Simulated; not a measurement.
YbN (space group P-6m2, No. 187): the end point of a relaxation with DFT PBEsol, scalar-relativistic, plane waves, PAW; the starting structure was generated, so it need not be a known form of this composition.

Space group P-6m2 (No. 187). a = 3.260 Å, b = 3.260 Å, c = 2.966 Å, α = 90.00°, β = 90.00°, γ = 120.00°
```tsv
atom	site	symmetry	x	y	z
Yb	1a	-6m2	0.0000	0.0000	0.0000
N	1f	-6m2	0.6667	0.3333	0.5000
```

Bonds are taken as N–Yb below 2.7 Å; no other contact counts. Simplification: prune 0- and 1-connected atoms, fold 2-connected ones into links.

Derive the underlying net.

The result is a uninodal 6-connected, three-periodic net: Yb and N are 6-connected nodes. It is the acs net, known from WC. It is a single net, without interpenetration.

| node | links | point symbol | coordination sequence |
| --- | --- | --- | --- |
| Yb and N | 6 | 4⁹·6⁶ | 6 20 42 74 114 164 222 290 |

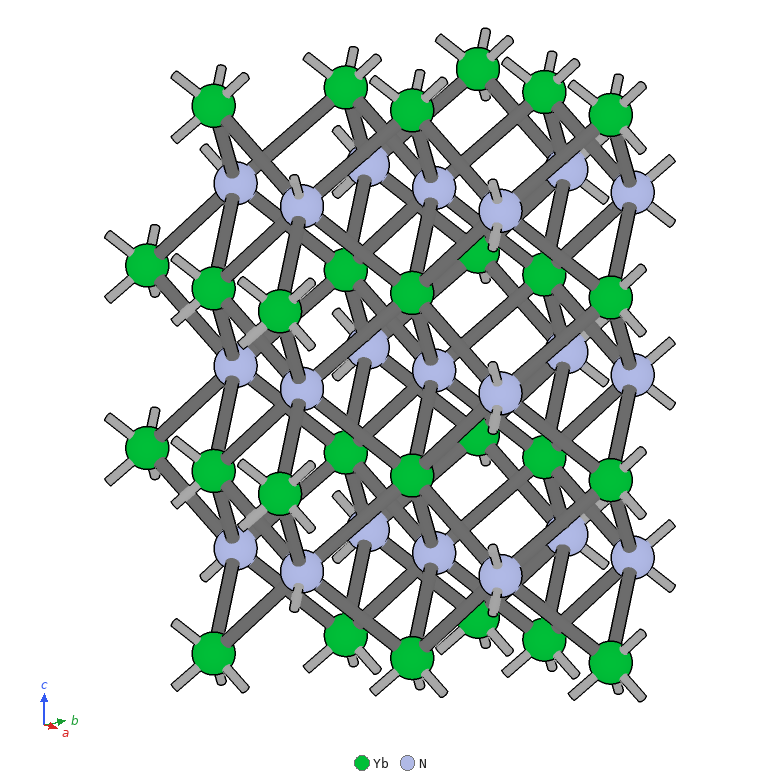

Nodes are coloured by element. Short stubs are edges that leave the cut-out.

The PBEsol cell relaxation behind this (2 atoms in its input) took 67 s of wall time on 4 threads (processor not recorded). The program was a development build.
